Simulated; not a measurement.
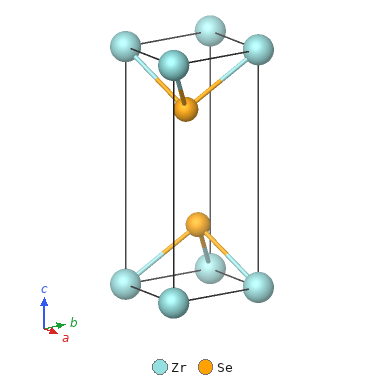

System: ZrSe₂, space group P-3m1 (No. 164) (cell built by us, not taken from a database). The picture shows the conventional cell.

The given structure:
```yaml
crystal:
  lattice:
    - [3.79720, 0.00000, 0.00000]
    - [-1.89860, 3.28850, 0.00000]
    - [0.00000, 0.00000, 6.79280]
  atoms:
    - { symbol: Zr, position: [0.00000, 0.00000, 0.00000] }
    - { symbol: Se, position: [0.33333, 0.66667, 0.23319] }
    - { symbol: Se, position: [0.66667, 0.33333, 0.76681] }
```

One of the inputs:
```
crystal:
  lattice:
    - [3.822336551, 0.0, 0.0]
    - [-1.9111682755, 3.310240555, 0.0]
    - [0.0, 0.0, 6.8377456185]
  atoms:
    - { symbol: Zr, position: [0.0, 0.0, 0.0] }
    - { symbol: Se, position: [0.3333333333, 0.6666666667, 0.2331909593] }
    - { symbol: Se, position: [0.6666666667, 0.3333333333, 0.7668090407] }
kpoints:
  mp_grid: { grid: [11, 11, 6] }
scf:
  occupations: { method: fermi_dirac, width: 0.08 }
hamiltonian:
  xc: pbe
  pseudopotentials: { kind: paw }
output:
  forces: true
  stress: true
  eigenvalues: true
  efg: { contact_densities: true }
```

Launched with:
```bash
dft run input.yaml --threads 1 --pin off --max-ram 4096MiB --backend cpu --events-out ev --progress --plain --runs-dir out
```

Method: periodic Kohn-Sham DFT of a crystal at fixed atoms, scaled to the stated factor times the given cell; pressure positive in compression. Level: PBE.

method frozen-core PAW; relativity scalar; k mesh 11×11×6; occupations Fermi–Dirac; smearing width 0.08 eV; wave cutoff 420 eV; PAW set soft_2.

V(given) is 28.27 Å³/atom.

Predict the pressure and largest field gradient Vzz against V/V(given). The V/V(given) takes the values 0.941, 0.980, 1.020, 1.060.

The pressure falls from 4.882 GPa at V/V(given) 0.941 to −3.590 GPa at 1.060, and changes sign near 1.001. The largest field gradient Vzz rises from −2.999 1e21 V/m² at V/V(given) 0.941 to −2.220 1e21 V/m² at 1.060.

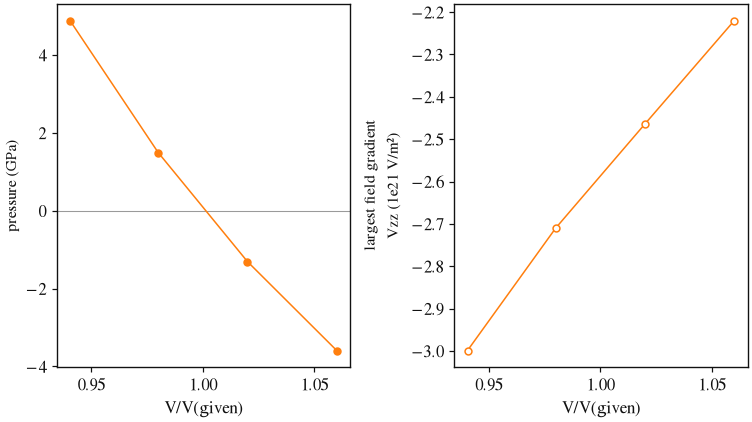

Keep in mind: small gap, it may come from the mesh; the atomic fractions, and in a volume scan the shape, are frozen while scaling, which makes layered, chain and framework solids too stiff.

Timing: 4 timed runs behind this (inputs of 3 atoms) took 22 to 32 s of wall time each, on one thread of Intel Xeon at 2.5 GHz (Skylake/Cascade Lake). The hosts were shared, and the program was a development build.
